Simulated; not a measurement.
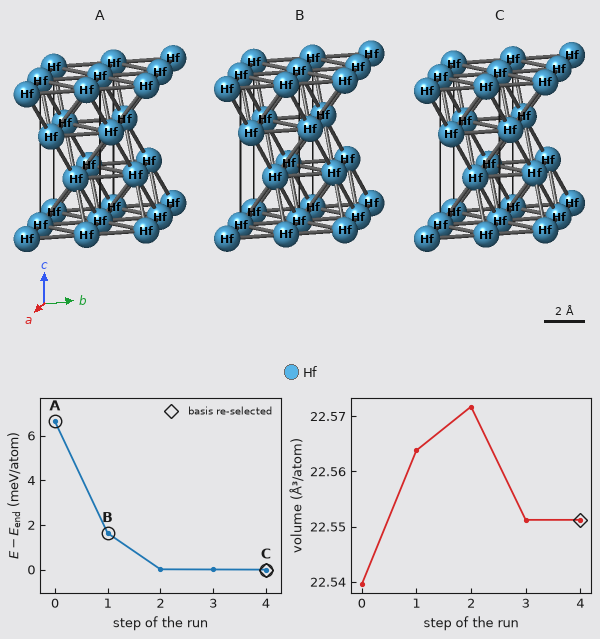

Frames of a relaxation of crystalline Hf (a generated structure, set up in R-3m), marked on the history of the run. Style: ball-and-stick. Shown: the cell of the calculation, repeated 2 × 2 × 1 with one cell outlined, slightly off an axis.

Case: stacking ABC.

These are results of DFT PBE, scalar-relativistic, plane waves, PAW, not measurements. (plane-wave cutoff 420 eV; k-point mesh 15 × 15 × 6; occupations gaussian; smearing width 0.1 eV; no spin polarisation; cell and atoms relaxed; force threshold 0.01 eV/Å; at most 45 steps)

**Describe the path.**

After 3 accepted moves (4 points after the start) the energy has fallen by 6.6 meV per atom. All forces vanish by symmetry, so only the cell relaxes. Pressure: 0.13 GPa at the start and 0.03 GPa at the end. The SCF was repeated once at an unchanged geometry on a basis and grid sized afresh for the cell, which shifted the energy by less than 0.05 meV per atom at most. No atom moves by more than 0.005 Å relative to the cell. The volume changes by +0.1 %, with a = b 3.205 → 3.170 Å (−1.1 %), c 7.603 → 7.773 Å (+2.2 %). Among the contacts that change: Hf–Hf 3.138 → 3.172 Å, Hf–Hf 3.205 → 3.170 Å. The space group (tolerance 0.01 Å) goes from R-3m (No. 166) to Fm-3m (No. 225). Energy changes below include the shifts from bases selected anew. From step 0 to 1: volume +0.1 %, energy −5.0 meV per atom. From step 1 to 4: energy −1.6 meV per atom.

Run time: the PBE cell relaxation behind this (3 atoms in its input) took 1.7 min of wall time on one thread of AMD EPYC 7R13 (Zen 3), with a peak memory of 0.63 GiB. Launch command: `dft run input.yaml --threads 1 --pin off --max-ram 2560MiB --backend cpu --events-out ev --progress --plain --runs-dir out`. The host was shared, so the time is rough. The program was a development build.
